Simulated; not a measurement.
```
La S
1.0
     0.00000   -2.94136   -2.94136
     0.00000    2.94136   -2.94136
     5.88272    0.00000    0.00000
La S
2 2
Direct
  0.50000 0.50000 0.00142
  0.00000 0.00000 0.50142
  0.50000 0.50000 0.49385
  0.00000 0.00000 0.99385
```

Space group I4mm; a generated structure, not necessarily the stable one; built by placing these elements on a known structure type; computed without spin polarisation.

The calculation used DFT PBE, scalar-relativistic, plane waves, PAW.

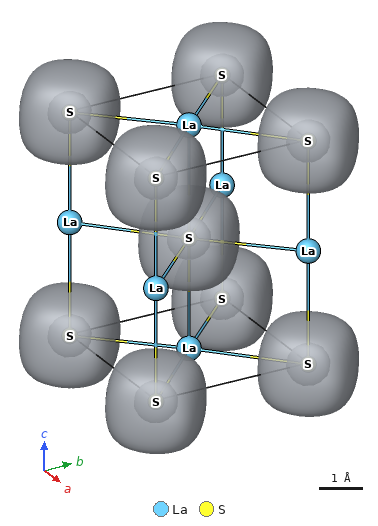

LaS. Isosurface of the ELF at 0.65 (grey), seen at an oblique angle. Only the valence region is drawn (cores and ρ < 0.01 e/Å³ removed). Sticks mark near contacts.

Core electrons are frozen (PAW), and the valence fields are smoothed inside the atomic spheres.

Where are the electrons localised?

The ELF exceeds this value in two regions wrapped around S (the valence shell of each), counted in one cell of 4 atoms. Any copies at cell faces, edges or corners count once. Along the contacts the grid gives the following. La–S (2.90 Å): the ELF peaks at about 0.85 in the valence shell of S, 0.8 Å from its nucleus, and drops to about 0.15 between the two atoms: no localised pair shows between them. La–S (2.94 Å): the ELF peaks at about 0.85 in the valence shell of S, 0.8 Å from its nucleus, and drops to about 0.15 between the two atoms (no localised pair shows between them).

Does the calculation give a band gap?

It has no gap at the Fermi level in this calculation.

Cost: the PBE single point behind this (2 atoms in its input) took 18 s (wall time) on 2 threads of Arm Neoverse N1, with a peak memory of 0.49 GiB. Launch command: `dft run input.yaml --threads 2 --pin off --max-ram 5120MiB --backend cpu --events-out ev --progress --plain --runs-dir out`. The host was shared, and the program was a development build.
